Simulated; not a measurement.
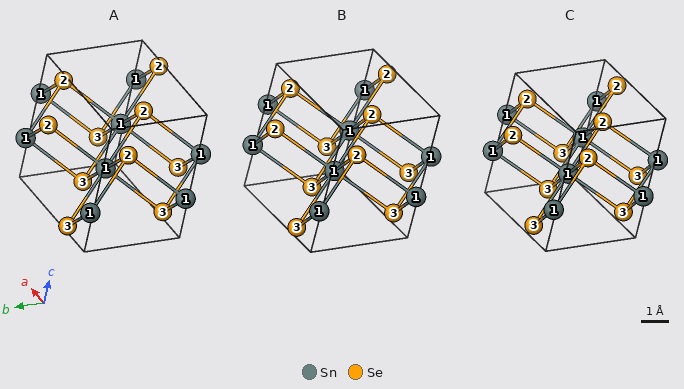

3 geometries from one relaxation of crystalline SnSe₂ (a generated structure, set up in P-1) (coarse preliminary run), in shuffled order. A ball-and-stick model of the conventional cell (2 times the calculation's cell), seen from a free direction. Lengths and directions refer to the drawn axes.

Computed with DFT PBE+D3(BJ), scalar-relativistic, plane waves, PAW. (plane-wave cutoff 420 eV; k-point mesh 6 × 6 × 6; occupations gaussian; smearing width 0.1 eV; no spin polarisation; cell and atoms relaxed; force threshold 0.04 eV/Å; at most 70 steps)

**Put them in the order of the run, from the start to the converged end.**

C, B, A. They are steps 0, 2, 6, at +0.962 eV per cell of the calculation, +73.7 meV per cell of the calculation relative to the last. The energy falls by 0.962 eV per cell of the calculation in 5 accepted moves (6 points after the start). Largest force component: 2.9 eV/Å at the start, 0.013 eV/Å at the end. Pressure: 20.79 GPa at the start and −0.03 GPa at the end. The SCF was repeated once at an unchanged geometry on a basis and grid sized afresh for the cell, which shifted the energy by 4.2 meV per cell of the calculation at most. The largest moves relative to the cell, 0.27 Å, are those of Se2 and Se3. Se3 goes along [2 0 −1]. Sn stays in place. The drawn cell changes as follows: a 6.313 → 6.643 Å (+5.2 %), b 3.620 → 3.835 Å (+5.9 %), c 6.781 → 6.629 Å (−2.2 %), α 89.7° → 90.1°, β 117.7° → 110.4°, γ 90.7° → 90.0°; the volume changes by +15.4 %. Some distances before and after: Se2–Se3 3.318 → 3.695 Å, Sn1–Se2 2.533 → 2.727 Å. Among the angles between lasting bonds that change: Se2–Sn1–Se2 92.2° → 89.4°, Sn1–Se2–Sn1 92.2° → 89.4°, Se2–Sn1–Se3 87.8° → 90.6°. The space group stays P-1 (No. 2).

Time and hardware: the PBE+D3(BJ) cell relaxation behind this (3 atoms in its input) took 79 s of wall time on one thread of Arm Neoverse V2, with a peak memory of 0.48 GiB. Command: `dft run input.yaml --threads 1 --pin off --max-ram 2560MiB --backend cpu --events-out ev --progress --plain --runs-dir out`. The host was shared, and the program was a development build.
